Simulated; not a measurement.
**Yb: geometry relaxation**

System: Yb (1 atom in the cell).
Method: DFT PBE, scalar-relativistic, plane waves, PAW, no spin polarisation.

Figures and captions count atoms from 1; the log counts them from 0 in places.

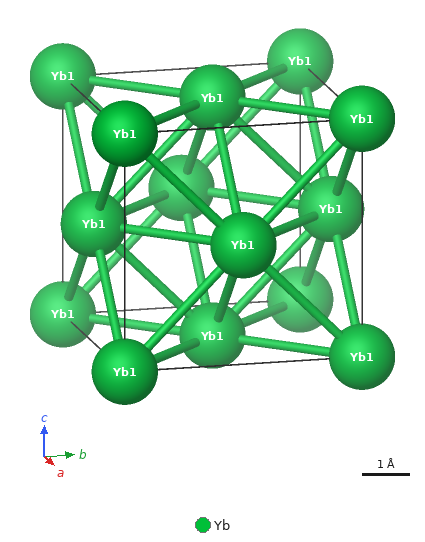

The starting structure (ball-and-stick view of the cell 4 times as large as that of the calculation, set on its symmetry axes, seen slightly off an axis; atoms are numbered from 1 in the order of the input).

Input:
```yaml
crystal:
  lattice:
    - [0.0, 2.6117895415, 2.6117895415]
    - [2.6117895415, 0.0, 2.6117895415]
    - [2.6117895415, 2.6117895415, 0.0]
  atoms:
    - { symbol: Yb, position: [0.0, 0.0, 0.0] }
basis:
  ecutwfc: 420
kpoints:
  mp_grid: { grid: [14, 14, 14] }
hamiltonian:
  xc: pbe
scf:
  occupations: { method: gaussian, width: 0.1 }
output:
  forces: true
  stress: true
  eigenvalues: true
  write_density: true
  write_potential: true
  elf: true
  volumetric_format: npy
relax:
  adjacent_minimum: "off"
  f_tol: 0.005
  max_steps: 80
  cell: { stress_tol: 0.05 }
```

Run on 2 threads of Arm Neoverse V1, 24 GiB of memory available, shared host.

Run as:
```bash
dft run input.yaml --threads 2 --pin off --max-ram 5632MiB --backend cpu --events-out ev --progress --plain --runs-dir out
```

The program's output:
```
Engine: dft, aarch64-unknown-linux-gnu
Pseudopotentials: kind: paw
Pseudopotential: Yb, paw, valence charge 24, recommended cutoff 420 eV (normal), Yb.paw
Functional definition: PBE
  parameter kappa = 0.804
  parameter beta = 0.06672455060314922
  exchange = pbe_x(kappa = kappa, mu = beta*pi^2/3)
  correlation = pbe_c(beta = beta)
Crystal: 1 atoms, lattice volume = 35.632 Å³
Basis set: ecut = 420 eV, 725 PW (Γ), exchange–correlation on 50×50×50 points (8 copies of the dense FFT grid, shifted against one another)
Bands: 16, of which v1, the nominal top of the filled ones, is band 12 counted from 1 (11 counted from 0)
Symmetry: 48 space group operations
Space group: Fm-3m (ITA 225), of the structure as read, at distance tolerance 3.3e-5 Å
k-points: 104 of 2744
Non-local potential: Yb, projectors of the file, l = 0: 3, l = 1: 2, l = 2: 2, l = 3: 3
PAW form: soft (Blöchl's): semilocal exchange-correlation on the pseudo side does not see the compensation charge
PAW one-centre angular grid: Yb, 590 points (default); XC on 64 Gauss nodes
Initial density: superposition of atomic densities (neutral atoms: chi_scale 0, normalization atom), corrected by the library's trained network
Initial wavefunctions: pseudopotential atomic-orbital guess
Functional: x = pbe(κ = 0.804, μ = 0.2195149727645171), c = pbe(β = 0.06672455060314922)
SCF iter   1: F=—  HF=-13795.041391 eV  |F-HF|=—  |Δ(HF+E_count)|=         —  Δρ=1.34e-2  dr2=5.25e-2  ethr=1.77e-3  ⟨swp⟩=5.2  Hψ=8159  notcnv=0
preconditioner: auto → Kerker (q_TF=auto, 2.554 Å⁻¹)  [metal: Δε(μ)=0.047 eV  Ē_g=9.953 eV  σ=0.100 eV  W_gap=0.26  n_scr=14 (ndim 8)  ℏωp=29.2 eV  f_vac=0.000  D(μ)=0.82/eV (n_scr^D=0)]
SCF iter   2: F=—  HF=-13795.030673 eV  |F-HF|=—  |Δ(HF+E_count)|=   1.07e-2  Δρ=4.20e-3  dr2=5.91e-3  ethr=2.19e-4  ⟨swp⟩=2.1  Hψ=3684  notcnv=0
SCF iter   3: F=—  HF=-13795.029164 eV  |F-HF|=—  |Δ(HF+E_count)|=   1.51e-3  Δρ=2.09e-3  dr2=1.84e-3  ethr=2.46e-5  ⟨swp⟩=1.1  Hψ=1680  notcnv=0
SCF iter   4: F=—  HF=-13795.028444 eV  |F-HF|=—  |Δ(HF+E_count)|=   7.20e-4  Δρ=3.07e-4  dr2=5.57e-5  ethr=7.69e-6  ⟨swp⟩=2.0  Hψ=2530  notcnv=0
SCF iter   5: F=—  HF=-13795.028506 eV  |F-HF|=—  |Δ(HF+E_count)|=   6.19e-5  Δρ=1.81e-4  dr2=7.11e-6  ethr=2.32e-7  ⟨swp⟩=2.7  Hψ=2801  notcnv=0
SCF iter   6: F=—  HF=-13795.028505 eV  |F-HF|=—  |Δ(HF+E_count)|=   6.90e-7  Δρ=1.13e-4  dr2=3.75e-6  ethr=2.96e-8  ⟨swp⟩=2.0  Hψ=2912  notcnv=0
SCF iter   7: F=—  HF=-13795.028504 eV  |F-HF|=—  |Δ(HF+E_count)|=   6.46e-7  Δρ=4.62e-5  dr2=7.04e-7  ethr=1.56e-8  ⟨swp⟩=1.0  Hψ=1664  notcnv=0
SCF iter   8: F=-13795.028504 eV  HF=-13795.028504 eV  |F-HF|=6.90e-9  |Δ(HF+E_count)|=   3.12e-7  Δρ=6.01e-6  dr2=1.40e-8  ethr=4.17e-10  ⟨swp⟩=8.6  Hψ=12948  notcnv=0
SCF 1 converged in 8 iterations: F = -13795.028504 eV  dr2 = 1.40e-8
  greatest PAW one-centre occupation: 0.997 electrons in one spin orbital (limit 2), on the Yb atom at site 0 (counted from 0), in its partial waves of l = 0
relax step   1: F+E_penalty+E_count = -13795.02850403 eV  Δ(F+E_penalty+E_count) = +0.000e0 eV  max|allowed force component| = 0.000e0 eV/Å  Δτ_max = 0.0000 Å  P = -0.012 GPa  Ω = 35.632 Å³  (8 SCF iters, dr2 threshold 1.00e-7 eV, accepted)
Initial density: handed on by an earlier stage of this run
Initial wavefunctions: pseudopotential atomic-orbital guess (no wavefunctions were taken with the density)
iter 1 solved again at ethr=5.76e-8 eV; its pass at ethr=3.10e-3 eV (dr2=1.38e-5 eV) is discarded
SCF iter   1: F=—  HF=-13795.028504 eV  |F-HF|=—  |Δ(HF+E_count)|=         —  Δρ=7.67e-6  dr2=1.93e-8  ethr=5.76e-8  ⟨swp⟩=4.3  Hψ=14316  notcnv=0
preconditioner: auto → Kerker (q_TF=auto, 2.554 Å⁻¹)  [metal: Δε(μ)=0.023 eV  Ē_g=9.863 eV  σ=0.100 eV  W_gap=0.13  n_scr=14 (ndim 8)  ℏωp=29.2 eV  f_vac=0.000  D(μ)=0.92/eV (n_scr^D=8)]
SCF iter   2: F=—  HF=-13795.028504 eV  |F-HF|=—  |Δ(HF+E_count)|=   2.86e-7  Δρ=3.87e-6  dr2=7.87e-9  ethr=8.04e-11  ⟨swp⟩=3.0  Hψ=3492  notcnv=0
SCF iter   3: F=—  HF=-13795.028504 eV  |F-HF|=—  |Δ(HF+E_count)|=   4.42e-9  Δρ=4.59e-6  dr2=8.58e-9  ethr=3.28e-11  ⟨swp⟩=2.1  Hψ=2604  notcnv=0
SCF iter   4: F=—  HF=-13795.028504 eV  |F-HF|=—  |Δ(HF+E_count)|=  1.82e-11  Δρ=2.34e-6  dr2=2.63e-9  ethr=3.28e-11  ⟨swp⟩=1.0  Hψ=1664  notcnv=0
SCF iter   5: F=—  HF=-13795.028504 eV  |F-HF|=—  |Δ(HF+E_count)|=  2.35e-10  Δρ=1.31e-6  dr2=5.05e-10  ethr=1.10e-11  ⟨swp⟩=2.0  Hψ=2899  notcnv=0
SCF iter   6: F=—  HF=-13795.028504 eV  |F-HF|=—  |Δ(HF+E_count)|=  6.91e-11  Δρ=3.02e-7  dr2=3.47e-11  ethr=2.11e-12  ⟨swp⟩=1.0  Hψ=1669  notcnv=0
SCF iter   7: F=-13795.028504 eV  HF=-13795.028504 eV  |F-HF|=7.28e-12  |Δ(HF+E_count)|=  1.82e-12  Δρ=3.10e-8  dr2=3.51e-13  ethr=1.00e-12  ⟨swp⟩=6.9  Hψ=8542  notcnv=0
SCF 2 converged in 7 iterations: F = -13795.028504 eV  dr2 = 3.51e-13
relax step   2: F+E_penalty+E_count = -13795.02850404 eV  Δ(F+E_penalty+E_count) = -2.874e-9 eV  max|allowed force component| = 0.000e0 eV/Å  Δτ_max = 0.0000 Å  P = -0.012 GPa  Ω = 35.632 Å³  stress off target by 1.22e-2 GPa  SCF on the basis re-selected at this cell (its energy is not comparable with the rows above)  (7 SCF iters)
```

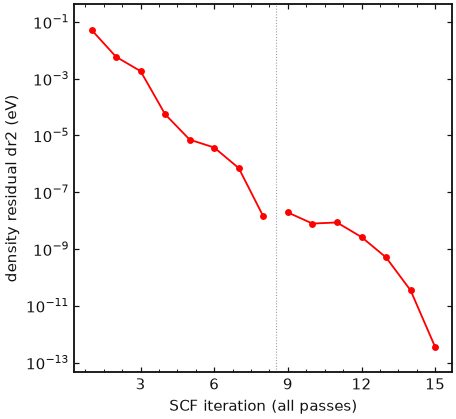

Convergence of the self-consistent field: density residual dr2 against the SCF iteration. The dotted lines part the SCF passes of the relaxation: geometry steps, rejected trials and re-solves on a re-selected basis. The passes take 8 and 7 iterations.

```
basis re-selected at this cell: Δ(F+E_penalty+E_count) = -2.874e-9 eV, ΔP = -0.000 GPa vs the last step (what re-selecting the basis moved, of the pressure what is left beyond the Pulay correction that the steps carried, after the strain that the cell walked since its last selection, with what the two solves' SCF thresholds leave and, on support functions, any second-order correction that the steps lacked; it is no measure of the basis error at this ecutwfc). This SCF's stress stands 1.22e-2 GPa from its target on what of the cell is left free (relax.cell.stress_tol is 5.00e-2 GPa) and its largest allowed force component is 0.00e0 eV/Å (relax.f_tol is 5.00e-3 eV/Å): within both
SCF converged after 7 iterations
Free energy (F): -13795.028504 eV
Harris-Foulkes:  -13795.028504 eV  (|F-HF|=7.28e-12)
Internal energy: -13795.023893 eV  (E = F + TS)
E sigma→0 (E₀):  -13795.026198 eV
Entropy (-TS):   -0.004611 eV (-4.611 meV/atom)
Fermi energy:    10.784078 eV
--- Per-component energies (eV) ---
  E_band       = 2.475647
  E_kinetic    = 353.794622
  E_local      = -6269.641715  (includes V_loc(G=0)·N_el)
  E_nonlocal   = 551.060168
  E_hartree    = 2727.108516
  E_xc         = -162.837268
  E_vxc        = -202.714943  (∫ρ·V_xc dr)
  E_paw        = -7354.499794  (= ΣΔE_a)
  E_vpaw       = 115.760481  (= ΣTr[D̂ρ^β])
  E_aug_tail   = 0.000003  (compensation charges beyond the density's cutoff)
  E_ewald      = -3640.008425
  E_smearing   = -0.004611  (= −TS)
  E_closure    = -0.000000  (closes the sum)
  Σ components = -13795.028504   (vs F -13795.028504, Δ=0.00e0)
--- Forces (eV/Å), atoms counted from 1 ---
  atom   1  Yb    -0.00000000    -0.00000000     0.00000000
  max |Σ_I F_I| component: 8.22e-31 eV/Å
--- Stress (GPa, compression-positive) ---
       -0.012200      -0.000000      -0.000000
       -0.000000      -0.012200      -0.000000
       -0.000000      -0.000000      -0.012200
  P = ⅓ Tr σ = -0.0122 GPa (-0.122 kbar)
--- Band table (eV; the first three rows and the last of 104) ---
  k-point 0: bands = ["-40.8397", "-13.0562", "-13.0562", "-13.0562", "5.5717", "10.2815", "10.3788", "10.3788", "10.3788", "10.4750", "10.4750", "10.4750", "13.6478", "13.6478", "13.6478", "15.8014"]
  k-point 1: bands = ["-40.8388", "-13.0743", "-13.0585", "-13.0585", "5.6917", "10.2827", "10.3766", "10.3817", "10.3817", "10.4681", "10.4681", "10.4752", "13.4835", "13.7104", "13.7104", "15.7238"]
  k-point 2: bands = ["-40.8364", "-13.1248", "-13.0652", "-13.0652", "6.0415", "10.2866", "10.3704", "10.3898", "10.3898", "10.4505", "10.4505", "10.4757", "13.0738", "13.8517", "13.8517", "15.5821"]
  k-point 103: bands = ["-40.8166", "-13.3093", "-13.2641", "-13.1878", "10.2604", "10.3423", "10.3753", "10.3763", "10.3948", "10.4068", "10.4361", "10.7124", "11.3986", "11.7522", "13.7907", "17.8561"]
--- Relaxed structure (1 steps of the walk, 1 accepted, 1 SCFs on fresh bases) ---
  F+E_penalty+E_count = -13795.02850404 eV   max|allowed force component| = 0.000e0 eV/Å   (the final SCF, on the basis selected at the relaxed cell)
  cell:  # Å, volume = 35.6324 Å³
    - [0.0, 2.6117895415, 2.6117895415]
    - [2.6117895415, 0.0, 2.6117895415]
    - [2.6117895415, 2.6117895415, 0.0]
  atoms:
    - { symbol: Yb, position: [0.0, 0.0, 0.0] }
```

Trajectory as extended XYZ (Å, eV, eV/Å), 2 frames, from step=1 to step=2:
```
1
Lattice="0.0000 2.6118 2.6118 2.6118 0.0000 2.6118 2.6118 2.6118 0.0000" Properties=species:S:1:pos:R:3:forces:R:3 step=1 energy=-13795.02850 pressure_GPa=-0.01
Yb    0.0000    0.0000    0.0000    0.0000   0.0000   0.0000
1
Lattice="0.0000 2.6118 2.6118 2.6118 0.0000 2.6118 2.6118 2.6118 0.0000" Properties=species:S:1:pos:R:3:forces:R:3 step=2 energy=-13795.02850 pressure_GPa=-0.01
Yb    0.0000    0.0000    0.0000    0.0000   0.0000   0.0000
```

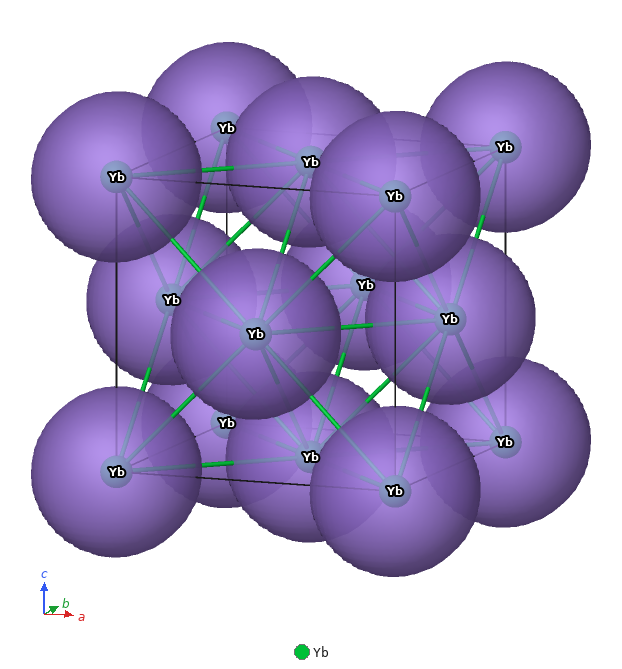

Isosurface of the valence pseudo-density at 0.1 e/Å³ (purple), seen slightly off an axis. Sticks mark near contacts. The outline is the cell set on symmetry axes. At this value the density breaks into separate islands; it holds about 95 % of the electrons treated as valence (semicore included). It is pinched off along the Yb–Yb (3.69 Å) contacts. On the grid the lowest density along these lines, outside the cores, is 0.08 e/Å³ (Yb–Yb, 3.69 Å). The plotted fields are those of the smooth pseudo-waves, so they aren't physical inside the PAW spheres.

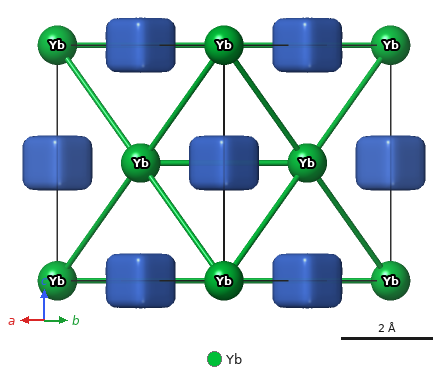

Isosurface of the electron localisation function at 0.5 (blue), seen along [110]. Core shells and regions of very low density are left out. Sticks mark near contacts. The outline is the cell set on symmetry axes. Values along some short contacts: Yb–Yb (3.69 Å): the ELF is about 0.20 at the midpoint.

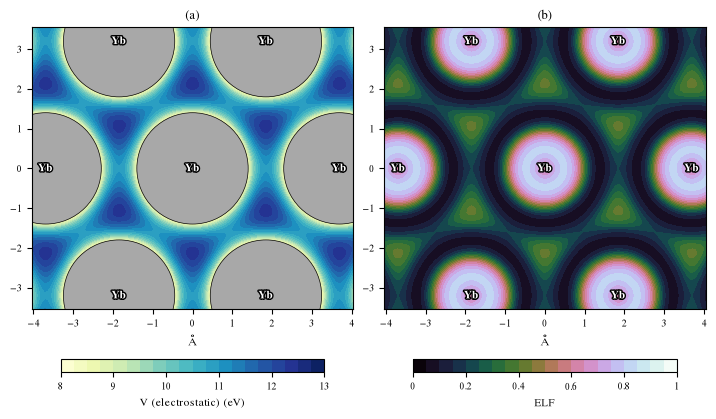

(a) electrostatic potential energy of an electron; (b) electron localisation function on the (111) plane of the conventional cell. Grey discs, where drawn, cover atomic cores. The plane passes through Yb nuclei. Yb–Yb (3.69 Å): the ELF is about 0.20 at the midpoint. The strong features right at Yb lie inside the PAW spheres (semicore, d or f shells) and say nothing about bonding. Outside the cores the potential energy rises away from the atoms and is highest about 2.1 Å from the nearest atoms; outside the discs it spans about 4 eV, and its zero is arbitrary.

Results in brief:

```json
{"quantity": "outcome", "value": "converged"}
{"quantity": "space group (tolerance 0.01 Å)", "value": "Fm-3m (225)"}
{"quantity": "electrons treated", "value": "24"}
{"quantity": "free energy", "value": "−13795.0285 eV"}
{"quantity": "Fermi energy", "value": "10.784 eV"}
{"quantity": "gap on the k-point mesh", "value": "0.02 eV"}
{"quantity": "pressure", "value": "−0.01 GPa"}
{"quantity": "final volume", "value": "35.63 Å³"}
{"quantity": "largest force (length of the vector) at the end", "value": "under 0.001 eV/Å"}
{"quantity": "final cell", "value": "a = 3.694 Å, b = 3.694 Å, c = 3.694 Å, α = 60.00°, β = 60.00°, γ = 60.00°"}
{"quantity": "wall time", "value": "5.3 s (CPU time 10 s)"}
{"quantity": "peak memory", "value": "0.36 GiB"}
```
